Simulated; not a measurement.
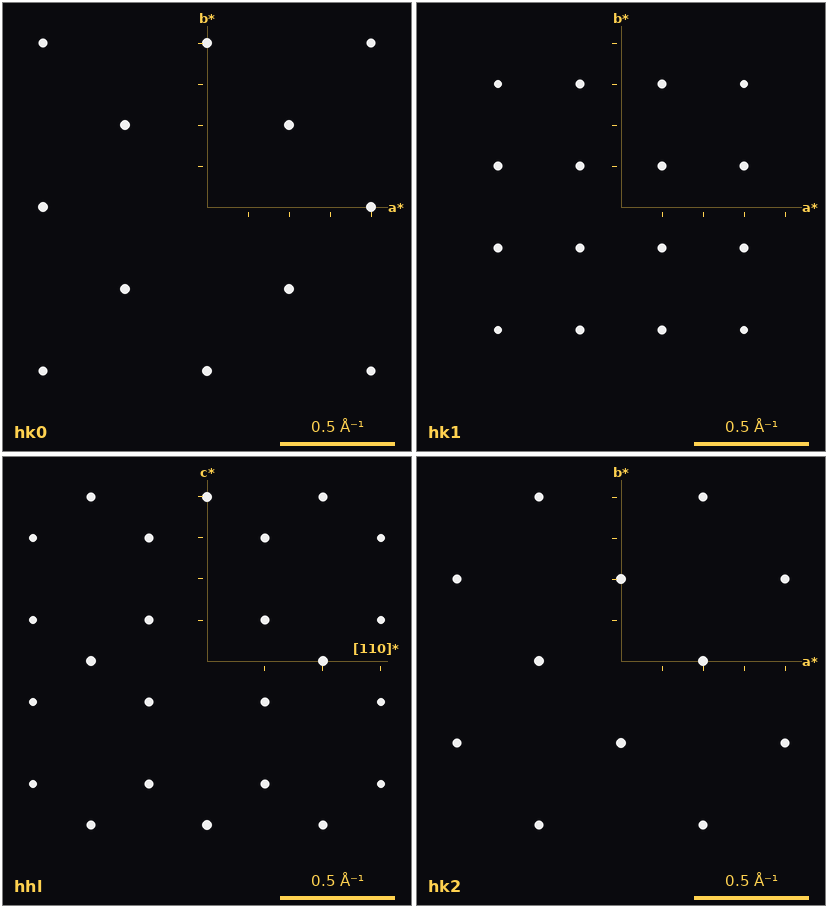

Four undistorted layers of reciprocal space, calculated for a single crystal (X-rays, kinematic |F|², B = 0.5 Å²). Tick marks count the reciprocal lattice steps of the conventional cell along each axis.

The compound is Ir. Structure: the end point of a relaxation with DFT, r2SCAN, plane waves (500 eV) with PAW, scalar-relativistic; the starting structure was generated, so it need not be a known form of this composition.

> Read the reciprocal cell and give the direct cell.

a* = 0.181, b* = 0.181, c* = 0.181 Å⁻¹; the cell is cubic with a = 5.53 Å.

> List the systematic absences.

Reflections are present only under these conditions. hkl: h + k = 2n, h + l = 2n; hk0: h = 2n, h + k = 4n; hhl: h + l = 2n; h00: h = 4n. The lattice is face-centred (F). Further gaps, such as 2 2 2, 4 4 2, come from atoms on special positions, not from the group's general conditions.

> Which space groups fit?

The intensities have Laue symmetry m-3m (the hk0 layer shows 4mm, hk1 shows 4mm). With these conditions only Fd-3m (No. 227) fits.

Time and hardware: the r2SCAN relaxation behind this (2 atoms in its input) took 35 s on one thread of Intel Xeon Platinum 8259CL (Skylake/Cascade Lake). The command was `dft run input.yaml --threads 1 --pin off --max-ram 3584MiB --backend cpu --events-out ev --progress --plain --runs-dir out`. The host was shared with other jobs. The program was a development build.
